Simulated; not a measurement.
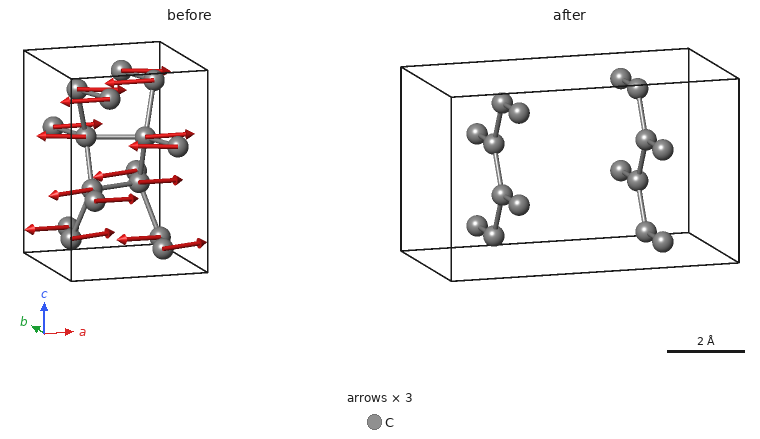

The structure of solid C (a generated structure, set up in Ccce) (coarse preliminary run) before (left) and after (right) a relaxation, at one scale. The red arrows give the displacements (the part carried along by the change of the cell is left out), magnified 3 times.

Style: ball-and-stick. Shown: the conventional cell (2 times the calculation's cell), slightly off an axis. Lengths and directions refer to the drawn axes.

The calculation used an electronic-structure code, DFT PBE, scalar-relativistic, plane waves, PAW. Set-up: plane-wave cutoff 420 eV; k-point mesh 6 × 6 × 4; occupations gaussian; smearing width 0.1 eV; no spin polarisation; cell and atoms relaxed; force threshold 0.04 eV/Å; at most 70 steps.

### What changed between the two?

After 28 accepted moves (33 points after the start) the energy has fallen by 13.901 eV per cell of the calculation. Largest force component: 4.4 eV/Å at the start, 0.0016 eV/Å at the end. The pressure goes from 75.43 to 0.08 GPa. The SCF was repeated 5 times at an unchanged geometry on a basis and grid sized afresh for the cell, which shifted the energy by 1.375 eV per cell of the calculation at most. The largest moves relative to the cell, 0.44 Å, are those of C atoms. Cell: a 3.767 → 7.954 Å (+111.1 %), b 4.045 → 4.269 Å (+5.6 %), c 5.424 → 4.936 Å (−9.0 %). Volume +102.8 %. Some distances before and after: C–C 1.562 → 4.040 Å, C–C 1.975 → 4.164 Å, C–C 1.559 → 1.422 Å, C–C 1.414 → 1.425 Å. Near contacts open: C–C (1.56 → 4.04 Å). Among the angles between lasting bonds that change: C–C–C 135.9° → 120.0°, C–C–C 104.7° → 120.0°, C–C–C 110.7° → 120.0°. The space group (tolerance 0.01 Å) goes from Ccce (No. 68) to Fmmm (No. 69).

Time and hardware: the PBE cell relaxation behind this (8 atoms in its input) took 2 min (wall time) on one thread of Arm Neoverse V1, with a peak memory of 0.36 GiB. Launch command: `dft run input.yaml --threads 1 --pin off --max-ram 2560MiB --backend cpu --events-out ev --progress --plain --runs-dir out`. The host was shared, so the time is rough. The program was a development build.
